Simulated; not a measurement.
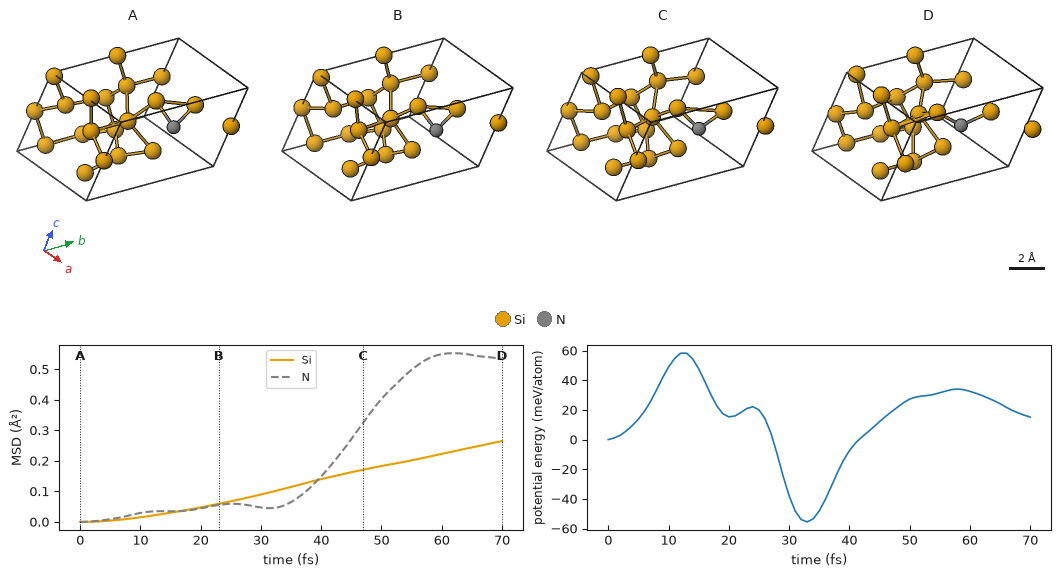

Molecular dynamics of Si with an interstitial N (17 atoms in the cell), 70 fs long. It starts from the last geometry of an earlier run, with fresh velocities. Frames (A at 0 fs, B at 23 fs, C at 47 fs, D at 70 fs) and the history of the run. A ball-and-stick model of the reduced simulation cell, seen from a free direction. Bonds to atoms that aren't drawn are left out. Lengths and directions refer to the drawn axes.

All numbers below come from an electronic-structure code, DFT PBE, scalar-relativistic, plane waves, PAW. Settings: plane-wave cutoff 420 eV; k-point mesh 2 × 2 × 2; Fermi-Dirac smearing 0.002 eV; spin collinear; low-accuracy preset; Langevin thermostat (NVT); set temperature 2100 K; time step 1 fs; friction 0.005 per fs.

Question: What happens in this trajectory?

Answer: Over the second half the temperature averages 1513 K (spread ±184 K). The potential energy still changes at the end, so equilibrium isn't shown. The potential energy in the second half lies on average 14.3 meV per atom above the first frame. In the second half of the run the atoms are, in the root-mean-square, this far from where they began (common drift taken out): N 0.62 Å, Si 0.44 Å. The run lasts only 70 fs, too short to tell vibration from diffusion. Bond changes: one Si–Si bond breaks at about 69 fs. The smearing is very narrow for so coarse a k-point mesh, which makes the forces of a metal noisy.

Limits of the set-up: the k-point mesh may be coarse for a cell with partly filled bands; the program's low-accuracy preset was used; the periodic images lie only 7.7 Å apart, so the values are limited by the cell's size.

PAW datasets: the set soft_1.

Run time: the PBE dynamics run behind this (17 atoms in its input) took 26 min (wall time) on one thread of Arm Neoverse V1, with a peak memory of 0.92 GiB. Launch command: `dft run input.yaml --threads 1 --pin off --max-ram 3072MiB --backend cpu --events-out ev --progress --plain --runs-dir out`. The host was shared, so the time is rough. The program was a development build.
